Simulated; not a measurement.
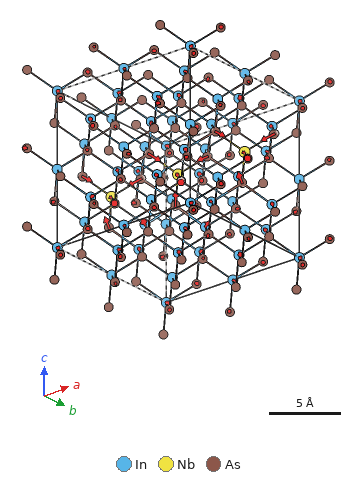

A relaxation of a defect cell of composition In$_{30}$Nb$_{2}$As$_{32}$. The starting structure is drawn faded, the final one solid; red arrows show the displacements, 10 times their true length.

Style: ball-and-stick. Shown: the cell of the calculation, from a free direction.

These are results of DFT, PBEsol, PAW, plane waves, not measurements. Settings: plane-wave cutoff 420 eV; k-point mesh 1 × 1 × 1; mesh shifted by (0.25, 0.25, 0.25); collinear spin; atoms relaxed in a fixed cell; force threshold 0.03 eV/Å; at most 80 steps.

Atoms of which element are displaced furthest, and by how much?

Arsenic: up to 0.13 Å, against 0.08 Å for indium.

What happened in the run?

After 4 geometry steps the energy has fallen by 0.647 eV per cell of the calculation. The largest force component goes from 0.79 to 0.0071 eV/Å. The atom that moves furthest is an As atom (0.13 Å along [2 −2 3]). Largest moves by element: As 0.13 Å, In 0.08 Å, Nb 0.04 Å. The cell doesn't change. Near-neighbour distances that change, for instance: As–Nb 2.654 → 2.523 Å, As–Nb 2.635 → 2.525 Å, As–In 2.585 → 2.656 Å, As–Nb 2.593 → 2.525 Å. Among the angles between lasting bonds that change: In–As–Nb 107.8° → 111.8°, In–As–In 110.3° → 106.6°, As–In–As 108.5° → 112.0°. The program noted that the starting moments weren't kept.

Time and hardware: the PBEsol relaxation behind this (64 atoms in its input) took 12 s on one NVIDIA GB200 GPU, with 8 threads of Arm Neoverse V2. Command: `dft run in.yaml --threads 8 --pin off --max-ram 118750MiB --runs-dir r --events-out ev --progress --plain --backend cuda --devices 0, --max-vram 170GiB`. The host was shared, so the time is rough. The program was a development build.
